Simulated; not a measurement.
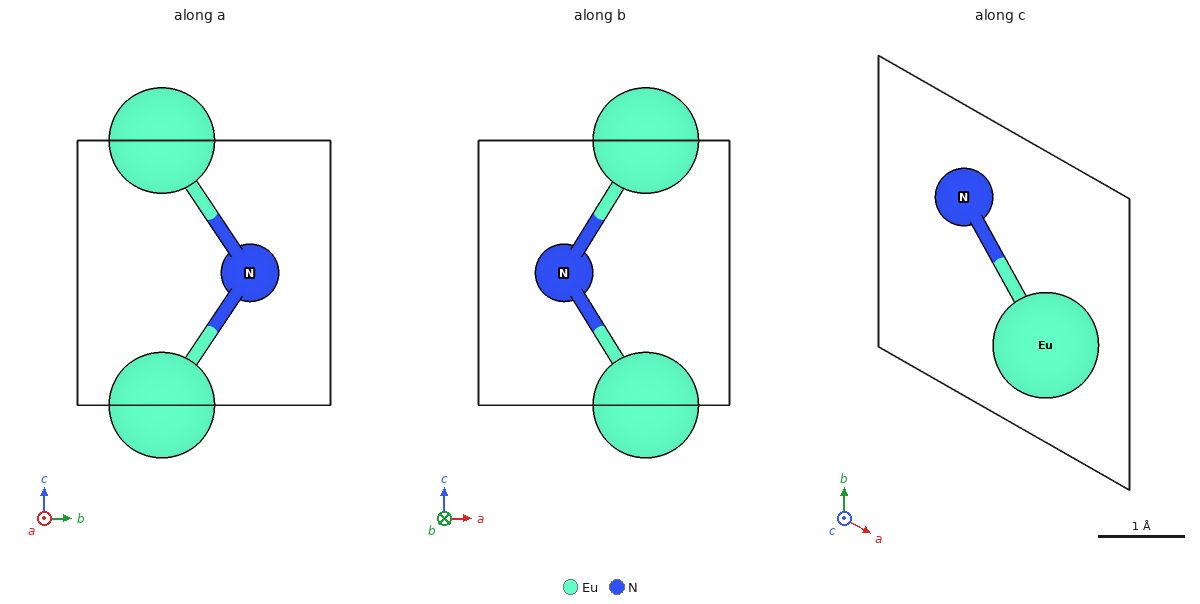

We look at a ball-and-stick model of the crystal along the a axis, along the b axis and along the c axis. The unit cell is outlined; an atom on or near a face, edge or corner is repeated at each equivalent position.

Lattice parameters: a = 3.3756 Å, b = 3.4027 Å, c = 3.0910 Å, α = 90.000°, β = 90.000°, γ = 119.736°.

Q: Turn the picture into a CIF in P1 with every atom of the cell, with free fractional coordinates to two decimals.

A:
```cif
data_structure
_symmetry_space_group_name_H-M 'P 1'
_symmetry_Int_Tables_number 1
_cell_length_a 3.3756
_cell_length_b 3.4027
_cell_length_c 3.0910
_cell_angle_alpha 90.000
_cell_angle_beta 90.000
_cell_angle_gamma 119.736
_cell_volume 30.83
loop_
_atom_site_label
_atom_site_type_symbol
_atom_site_fract_x
_atom_site_fract_y
_atom_site_fract_z
_atom_site_occupancy
Eu1 Eu 0.67 0.33 0.00 1
N1 N 0.34 0.68 0.50 1
```

It derives from a structure type filled with these elements by a generator (whether the compound takes this form wasn't checked). It was relaxed at fixed volume with DFT PBE+U, scalar-relativistic, plane waves, PAW.

At this level of theory the run's own cell isn't at rest (compressed, at 5 GPa), so its distances can differ from those at equilibrium, the more so the softer the solid.

Time and hardware: the PBE+U fixed-volume relaxation behind this (2 atoms in its input) took 38 s of wall time on 2 threads of AMD EPYC 9R45 (Zen 5), with a peak memory of 0.64 GiB. The command was `dft run input.yaml --threads 2 --pin off --max-ram 2662MiB --backend cpu --events-out ev --progress --plain --runs-dir out`. The host was shared with other jobs. The program was a development build.
